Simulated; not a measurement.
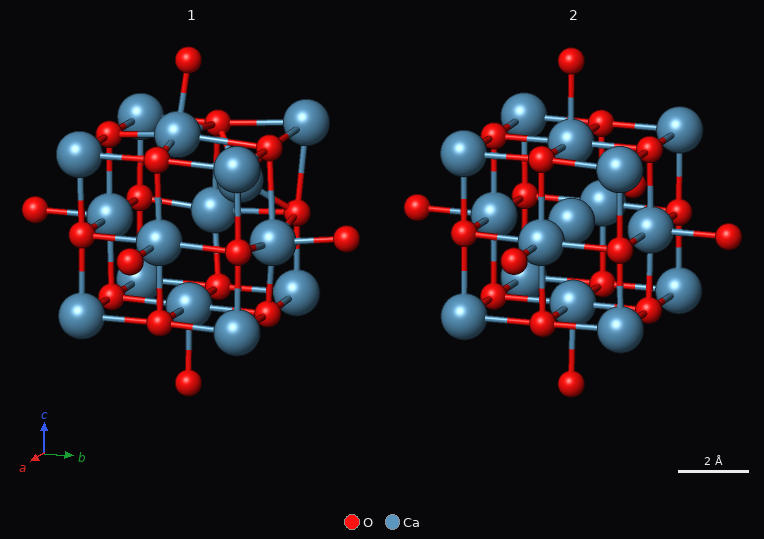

Two geometries of a defect cell of composition O$_{31}$Ca$_{33}$ (cell charge +1), drawn at one scale. One is the start of a relaxation, the other its converged end. The picture is a ball-and-stick view of the atoms within 5.0 Å of the atom that moves most (axes of the cell of the calculation (origin shifted)), seen slightly off an axis.

Method: DFT, PBEsol, PAW, plane waves. Settings: plane-wave cutoff 420 eV; k-point mesh 1 × 1 × 1; mesh shifted by (0.25, 0.25, 0.25); collinear spin; atoms relaxed in a fixed cell; force threshold 0.03 eV/Å; at most 80 steps.

Question: Which one is relaxed?

Answer: Structure 1 is the relaxed one. The largest move is that of a Ca atom, 1.91 Å along [−1 1 1]. By element the largest moves are Ca 1.91 Å, O 0.14 Å. The cell doesn't change. Some distances before and after: Ca–Ca 4.124 → 2.543 Å, Ca–Ca 2.347 → 3.905 Å, Ca–Ca 2.411 → 3.903 Å, Ca–Ca 2.416 → 3.871 Å. New near contacts form, among them: Ca–O (3.32 → 2.13 Å), Ca–O (3.36 → 2.13 Å). Bond angles that change, for instance: O–Ca–O 179.2° → 163.6°, O–Ca–O 178.7° → 163.3°, O–Ca–O 178.4° → 163.2°. After 19 geometry steps the energy has fallen by 4.973 eV per cell of the calculation. The largest force component goes from 3.2 to 0.017 eV/Å. The run may lie on a higher electronic state than the lowest, so the end point isn't shown to be the ground-state structure.

Limits of the set-up: the cell is charged, on a uniform background, and energies carry no finite-size correction.

The PBEsol relaxation behind this (64 atoms in its input) took 20 s of wall time on one NVIDIA GB200 GPU, with 8 threads of Arm Neoverse V2. Launch command: `dft run in.yaml --threads 8 --pin off --max-ram 118750MiB --runs-dir r --events-out ev --progress --plain --backend cuda --devices 0, --max-vram 170GiB`. The host was shared, and the program was a development build.
